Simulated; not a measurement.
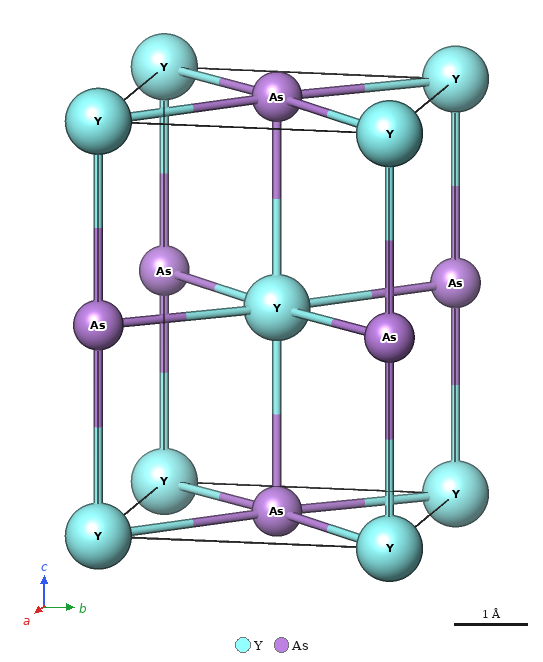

A ball-and-stick rendering, viewed slightly off an axis. Atoms at the boundary of the conventional unit cell (the box) are drawn once for each face, edge or corner they touch.

Bonding distances used: As–Y up to 3.61 Å (cut-off distances).

Question: Find the formula by counting the atoms in the cell.

Answer: YAs. The cell holds 2 Y, 2 As, counting shared atoms by their share.

Question: Identify the Bravais lattice.

Answer: Body-centred tetragonal.

Question: State the space group and its number.

Answer: I4mm (No. 107), with Y on 2a and As on 2a.

Question: What lies around Y?

Answer: Each Y has six As in an octahedral arrangement at about 2.9 to 3.0 Å.

Provenance: a structure type known for this compound. The cell was then strained or its atoms displaced on purpose. A calculation with the program used it as input.

Time and hardware: the PBE single point behind this (2 atoms in its input) needed 3.2 s on 2 threads of Arm Neoverse V2, with a peak memory of 0.39 GiB. The host was shared, so the time is rough. The program was a development build.
